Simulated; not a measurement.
# Geometry relaxation, with input and output: Si (part 3 of 3)

The same run, continued: Si (P3₂12, 9 atoms in the cell); DFT PBE, scalar-relativistic, plane waves, PAW, no spin polarisation; cutoff 420 eV, 6×6×10 k-mesh, Gaussian smearing of 0.1 eV. The structure was made by a generator, so it may or may not be a known phase.

Geometry of the input (Å; fractional positions):
```
7.2165  0.0000  0.0000
-3.6082  6.2497  0.0000
0.0000  0.0000  3.7822
Si 0.2851  0.0380  0.7548
Si 0.9620  0.2471  0.4215
Si 0.7529  0.7149  0.0881
Si 0.9620  0.7149  0.5785
Si 0.7529  0.0380  0.9119
Si 0.2851  0.2471  0.2452
Si 0.2393  0.7607  0.1667
Si 0.2393  0.4786  0.8333
Si 0.5214  0.7607  0.5000
```

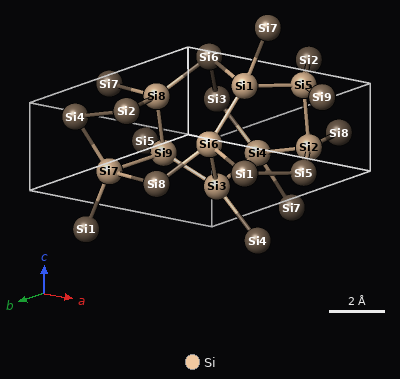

**Figure 1.** The geometry at step 17 of the log (ball-and-stick view of the cell of the calculation, seen at an oblique angle; neighbours outside the cell are drawn fainter; atoms are numbered from 1 in the order of the input).

## Trajectory as extended XYZ, continued
```
9
Lattice="6.5824 0.0000 0.0000 -3.2912 5.7005 0.0000 0.0000 0.0000 4.0019" Properties=species:S:1:pos:R:3:forces:R:3 step=11 energy=-5717.63743 pressure_GPa=2.83
Si    2.0662    0.3398    3.0178    0.0817   0.1866   0.0442
Si    5.2551    1.6195    1.6839   -0.2025  -0.0226   0.0442
Si    2.5523    3.7412    0.3499    0.1208  -0.1641   0.0442
Si    4.0301    3.7412    2.3181   -0.1208  -0.1641  -0.0442
Si    4.5162    0.3398    3.6520   -0.0817   0.1866  -0.0442
Si    1.3274    1.6195    0.9841    0.2025  -0.0226  -0.0442
Si   -0.9740    4.3627    0.6670   -0.2556   0.1476   0.0000
Si    0.0000    2.6756    3.3349    0.0000  -0.2951   0.0000
Si    0.9740    4.3627    2.0010    0.2556   0.1476   0.0000
9
Lattice="6.7330 0.0000 0.0000 -3.3665 5.8310 0.0000 0.0000 0.0000 3.9268" Properties=species:S:1:pos:R:3:forces:R:3 step=13 energy=-5717.74968 pressure_GPa=1.55
Si    2.1579    0.3763    2.9738    0.0474   0.0830   0.0593
Si    5.3282    1.6807    1.6649   -0.0955  -0.0004   0.0593
Si    2.6134    3.7740    0.3560    0.0481  -0.0825   0.0593
Si    4.1196    3.7740    2.2619   -0.0481  -0.0825  -0.0593
Si    4.5751    0.3763    3.5708   -0.0474   0.0830  -0.0593
Si    1.4049    1.6807    0.9530    0.0955  -0.0004  -0.0593
Si   -0.9965    4.4627    0.6545   -0.1393   0.0804   0.0000
Si    0.0000    2.7366    3.2723    0.0000  -0.1608   0.0000
Si    0.9965    4.4627    1.9634    0.1393   0.0804   0.0000
9
Lattice="6.9067 0.0000 0.0000 -3.4533 5.9813 0.0000 0.0000 0.0000 3.8410" Properties=species:S:1:pos:R:3:forces:R:3 step=14 energy=-5717.89367 pressure_GPa=0.50
Si    2.2565    0.4098    2.9276    0.0535   0.1136  -0.0106
Si    5.4236    1.7493    1.6473   -0.1252  -0.0105  -0.0106
Si    2.6799    3.8223    0.3669    0.0717  -0.1032  -0.0106
Si    4.2267    3.8223    2.1937   -0.0717  -0.1032   0.0106
Si    4.6502    0.4098    3.4741   -0.0535   0.1136   0.0106
Si    1.4831    1.7493    0.9134    0.1252  -0.0105   0.0106
Si   -1.0218    4.5775    0.6402   -0.0801   0.0463   0.0000
Si    0.0000    2.8077    3.2008    0.0000  -0.0925   0.0000
Si    1.0218    4.5775    1.9205    0.0801   0.0463   0.0000
9
Lattice="7.0968 0.0000 0.0000 -3.5484 6.1460 0.0000 0.0000 0.0000 3.7027" Properties=species:S:1:pos:R:3:forces:R:3 step=15 energy=-5718.06379 pressure_GPa=0.65
Si    2.3704    0.4539    2.8329    0.0065   0.0749  -0.1304
Si    5.5184    1.8259    1.5987   -0.0681  -0.0318  -0.1304
Si    2.7563    3.8662    0.3644    0.0616  -0.0431  -0.1304
Si    4.3405    3.8662    2.1040   -0.0616  -0.0431   0.1304
Si    4.7263    0.4539    3.3382   -0.0065   0.0749   0.1304
Si    1.5783    1.8259    0.8698    0.0681  -0.0318   0.1304
Si   -1.0494    4.7032    0.6171   -0.0315   0.0182   0.0000
Si    0.0000    2.8856    3.0855    0.0000  -0.0363   0.0000
Si    1.0494    4.7032    1.8513    0.0315   0.0182   0.0000
9
Lattice="7.3757 0.0000 0.0000 -3.6879 6.3876 0.0000 0.0000 0.0000 3.5326" Properties=species:S:1:pos:R:3:forces:R:3 step=16 energy=-5718.01330 pressure_GPa=-0.51 accepted=F
Si    2.5227    0.5438    2.6537    0.1863  -0.4296   0.5028
Si    5.6434    1.9128    1.4762    0.2790   0.3761   0.5028
Si    2.8975    3.9309    0.2986   -0.4652   0.0535   0.5028
Si    4.4783    3.9309    2.0564    0.4652   0.0535  -0.5028
Si    4.8530    0.5438    3.2339   -0.1863  -0.4296  -0.5028
Si    1.7323    1.9128    0.8789   -0.2790   0.3761  -0.5028
Si   -1.0776    4.8805    0.5888   -0.4941   0.2853   0.0000
Si    0.0000    3.0141    2.9438    0.0000  -0.5706   0.0000
Si    1.0776    4.8805    1.7663    0.4941   0.2853   0.0000
9
Lattice="7.2310 0.0000 0.0000 -3.6155 6.2623 0.0000 0.0000 0.0000 3.6198" Properties=species:S:1:pos:R:3:forces:R:3 step=17 energy=-5718.14117 pressure_GPa=-0.07
Si    2.4459    0.4810    2.7593    0.0172   0.0359  -0.0298
Si    5.5916    1.8777    1.5527   -0.0397  -0.0031  -0.0298
Si    2.8091    3.9036    0.3461    0.0225  -0.0328  -0.0298
Si    4.4220    3.9036    2.0671   -0.0225  -0.0328   0.0298
Si    4.7851    0.4810    3.2737   -0.0172   0.0359   0.0298
Si    1.6395    1.8777    0.8605    0.0397  -0.0031   0.0298
Si   -1.0764    4.7963    0.6033   -0.1097   0.0634   0.0000
Si    0.0000    2.9319    3.0165    0.0000  -0.1267   0.0000
Si    1.0764    4.7963    1.8099    0.1097   0.0634   0.0000
9
Lattice="7.3353 0.0000 0.0000 -3.6677 6.3526 0.0000 0.0000 0.0000 3.5268" Properties=species:S:1:pos:R:3:forces:R:3 step=18 energy=-5718.15434 pressure_GPa=0.33
Si    2.5102    0.5069    2.6801   -0.0550  -0.0819  -0.0203
Si    5.6412    1.9204    1.5045    0.0984  -0.0067  -0.0203
Si    2.8516    3.9252    0.3289   -0.0434   0.0886  -0.0203
Si    4.4837    3.9252    2.0223    0.0434   0.0886   0.0203
Si    4.8251    0.5069    3.1979    0.0550  -0.0819   0.0203
Si    1.6941    1.9204    0.8467   -0.0984  -0.0067   0.0203
Si   -1.1147    4.8786    0.5878    0.0336  -0.0194   0.0000
Si    0.0000    2.9479    2.9390    0.0000   0.0388   0.0000
Si    1.1147    4.8786    1.7634   -0.0336  -0.0194   0.0000
9
Lattice="7.2980 0.0000 0.0000 -3.6490 6.3202 0.0000 0.0000 0.0000 3.5624" Properties=species:S:1:pos:R:3:forces:R:3 step=19 energy=-5718.16348 pressure_GPa=-0.13
Si    2.4815    0.4926    2.7073    0.0333   0.0001   0.0085
Si    5.6306    1.9028    1.5198   -0.0167   0.0288   0.0085
Si    2.8348    3.9249    0.3323   -0.0166  -0.0289   0.0085
Si    4.4632    3.9249    2.0426    0.0166  -0.0289  -0.0085
Si    4.8165    0.4926    3.2301   -0.0333   0.0001  -0.0085
Si    1.6674    1.9028    0.8551    0.0167   0.0288  -0.0085
Si   -1.1033    4.8505    0.5937    0.0167  -0.0097   0.0000
Si    0.0000    2.9395    2.9687    0.0000   0.0193   0.0000
Si    1.1033    4.8505    1.7812   -0.0167  -0.0097   0.0000
9
Lattice="7.2951 0.0000 0.0000 -3.6475 6.3177 0.0000 0.0000 0.0000 3.5610" Properties=species:S:1:pos:R:3:forces:R:3 step=20 energy=-5718.16377 pressure_GPa=0.06
Si    2.4838    0.4923    2.7073   -0.0132   0.0083  -0.0060
Si    5.6268    1.9049    1.5203   -0.0006  -0.0155  -0.0060
Si    2.8319    3.9205    0.3333    0.0138   0.0072  -0.0060
Si    4.4631    3.9205    2.0406   -0.0138   0.0072   0.0060
Si    4.8112    0.4923    3.2276    0.0132   0.0083   0.0060
Si    1.6683    1.9049    0.8536    0.0006  -0.0155   0.0060
Si   -1.0995    4.8466    0.5935   -0.0155   0.0089   0.0000
Si    0.0000    2.9423    2.9675    0.0000  -0.0179   0.0000
Si    1.0995    4.8466    1.7805    0.0155   0.0089   0.0000
9
Lattice="7.2999 0.0000 0.0000 -3.6500 6.3219 0.0000 0.0000 0.0000 3.5604" Properties=species:S:1:pos:R:3:forces:R:3 step=21 energy=-5718.16385 pressure_GPa=-0.04
Si    2.4855    0.4938    2.7065   -0.0010  -0.0006  -0.0009
Si    5.6296    1.9056    1.5197    0.0010  -0.0006  -0.0009
Si    2.8348    3.9226    0.3329    0.0000   0.0012  -0.0009
Si    4.4651    3.9226    2.0407    0.0000   0.0012   0.0009
Si    4.8145    0.4938    3.2275    0.0010  -0.0006   0.0009
Si    1.6703    1.9056    0.8539   -0.0010  -0.0006   0.0009
Si   -1.1023    4.8510    0.5934    0.0030  -0.0017   0.0000
Si    0.0000    2.9418    2.9670    0.0000   0.0035   0.0000
Si    1.1023    4.8510    1.7802   -0.0030  -0.0017   0.0000
9
Lattice="7.2999 0.0000 0.0000 -3.6500 6.3219 0.0000 0.0000 0.0000 3.5604" Properties=species:S:1:pos:R:3:forces:R:3 step=22 energy=-5718.16363 pressure_GPa=-0.04
Si    2.4855    0.4938    2.7065   -0.0010  -0.0006  -0.0009
Si    5.6296    1.9056    1.5197    0.0010  -0.0006  -0.0009
Si    2.8348    3.9226    0.3329    0.0000   0.0011  -0.0009
Si    4.4651    3.9226    2.0407    0.0000   0.0011   0.0009
Si    4.8145    0.4938    3.2275    0.0010  -0.0006   0.0009
Si    1.6703    1.9056    0.8539   -0.0010  -0.0006   0.0009
Si   -1.1023    4.8510    0.5934    0.0030  -0.0017   0.0000
Si    0.0000    2.9418    2.9670    0.0000   0.0035   0.0000
Si    1.1023    4.8510    1.7802   -0.0030  -0.0017   0.0000
```

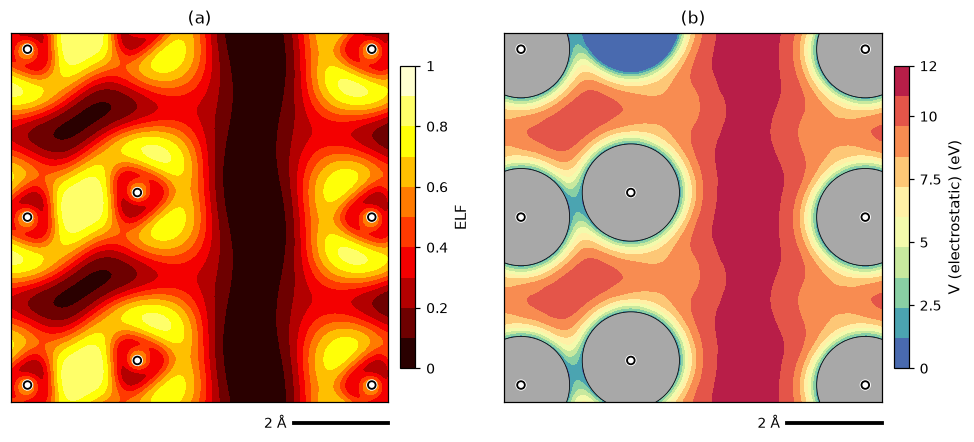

**Figure 2.** (a) ELF; (b) electrostatic potential energy of an electron on the (010) plane of the conventional cell. Circles mark the nuclei in the plane (Si). Grey discs, where drawn, cover atomic cores. The plane passes through Si nuclei. Si–Si (2.39 Å): the ELF peaks at about 0.90 between the atoms, which marks a covalent bond. Outside the cores the potential energy rises away from the atoms and is highest about 2.5 Å from the nearest atoms; outside the discs it spans about 11 eV, and its zero is arbitrary. The plotted fields are those of the smooth pseudo-waves, so they aren't physical inside the PAW spheres.

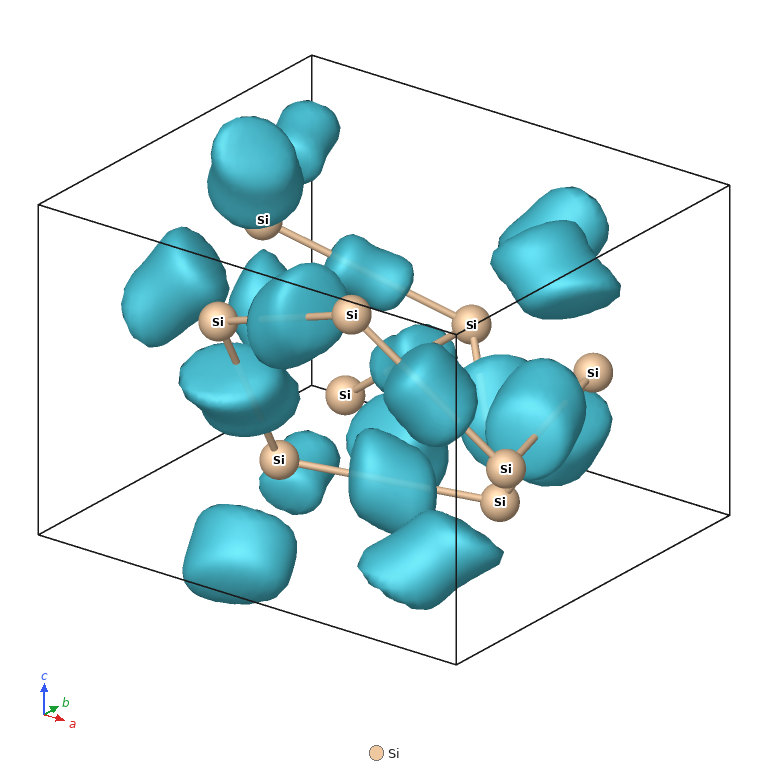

**Figure 3.** Isosurface of the ELF at 0.8 (cyan), seen slightly off an axis. Only the valence region is drawn (cores and ρ < 0.01 e/Å³ removed). Sticks mark near contacts. The outline is the cell set on symmetry axes. Along the contacts the grid gives the following. Si–Si (2.36 Å): the ELF peaks at about 0.90 between the atoms, which marks a shared electron pair.

## Key numbers

- outcome: converged
- space group (tolerance 0.01 Å): P3₂12 (153)
- electrons treated: 36
- free energy: −5718.1636 eV
- Fermi energy: 7.317 eV
- gap on the k-point mesh: none (metallic)
- pressure: −0.04 GPa
- final volume: 164.31 Å³
- largest force (length of the vector) at the end: 0.003 eV/Å
- final cell: a = 7.300 Å, b = 7.300 Å, c = 3.560 Å, α = 90.00°, β = 90.00°, γ = 120.00°
- hardware: 1 thread of Arm Neoverse V1, 24 GiB of memory available, shared host
- wall time: 13 min
- peak memory: 0.49 GiB
